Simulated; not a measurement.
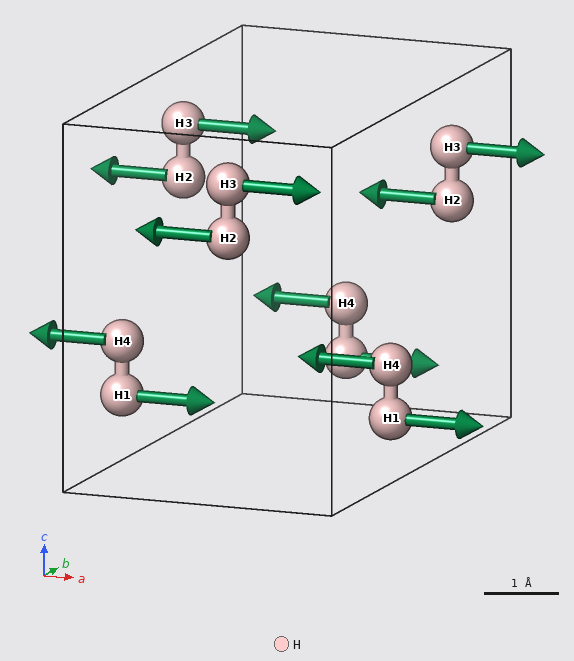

One vibrational mode of a crystal of H (a generated structure) at the zone centre. The green arrows are the displacements of the atoms (eigenvector over the root of the mass), of arbitrary overall length and sign. The picture is a ball-and-stick view of the conventional cell (2 times the calculation's cell), seen slightly off an axis. Lengths and directions refer to the drawn axes.

The calculation used DFT PBE, scalar-relativistic, plane waves, PAW.

The input:
```yaml
crystal:
  lattice:
    - [1.9744811826, -3.2954195311, 0.0]
    - [1.9744811826, 3.2954195311, 0.0]
    - [0.0, 0.0, 5.1554645555]
  atoms:
    - { symbol: H, position: [0.6707748863, 0.3292251137, 0.1771855423] }
    - { symbol: H, position: [0.3292251137, 0.6707748863, 0.6771855423] }
    - { symbol: H, position: [0.3292251137, 0.6707748863, 0.8228144577] }
    - { symbol: H, position: [0.6707748863, 0.3292251137, 0.3228144577] }
basis:
  ecutwfc: 420
kpoints:
  mp_grid: { grid: [8, 8, 6] }
hamiltonian:
  xc: pbe
scf:
  occupations: { method: fixed }
output:
  eigenvalues: true
phonons:
  method: dfpt
  dielectric: true
  rigid_motions: translations
  eigenvectors: true
  qmesh: [2, 2, 1]
  temperatures: { t_max: 1000, t_step: 100 }
  qpath:
    path:
      - [[0.0, 0.0, 0.0], [-0.5, 0.5, 0.0], [-0.33974796, 0.66025204, 0.0]]
      - [[0.33974796, 0.33974796, 0.0], [0.0, 0.0, 0.0], [0.0, 0.0, 0.5], [0.33974796, 0.33974796, 0.5]]
      - [[-0.33974796, 0.66025204, 0.5], [-0.5, 0.5, 0.5], [-0.5, 0.5, 0.0]]
      - [[0.0, 0.0, 0.0], [0.0, 0.5, 0.0], [0.0, 0.5, 0.5], [0.0, 0.0, 0.5], [-0.5, 0.5, 0.5]]
    npoints: 8
```

Run as
```bash
dft run input.yaml --threads 1 --pin off --max-ram 2560MiB --backend cpu --events-out ev --progress --plain --runs-dir out
```

Frequencies are those without the non-analytic (LO–TO) term.

> Give the symmetry, activity and frequency of this mode.

This is the A_u mode at 92i cm⁻¹, the lowest optical level, silent by symmetry (neither infrared- nor Raman-active). All motion is along a; atoms of one kind move against one another, with no net shift of their sublattice; the H–H bond lengths don't change to first order, so for these it is a bending, tilting or sliding motion. The frequency is imaginary, so the structure is unstable against this distortion. Freezing in the drawn pattern lowers the space group from Cmcm to C222₁ (No. 20).

Limits of the set-up: without a dispersion correction the spacing of layers or molecules that only dispersion holds together is unreliable.

Run time: the PBE phonon run behind this took 83 s of wall time on one thread of Intel Xeon at 2.5 GHz (Skylake/Cascade Lake), with a peak memory of 0.55 GiB. The host was shared, so the time is rough. The program was a development build.
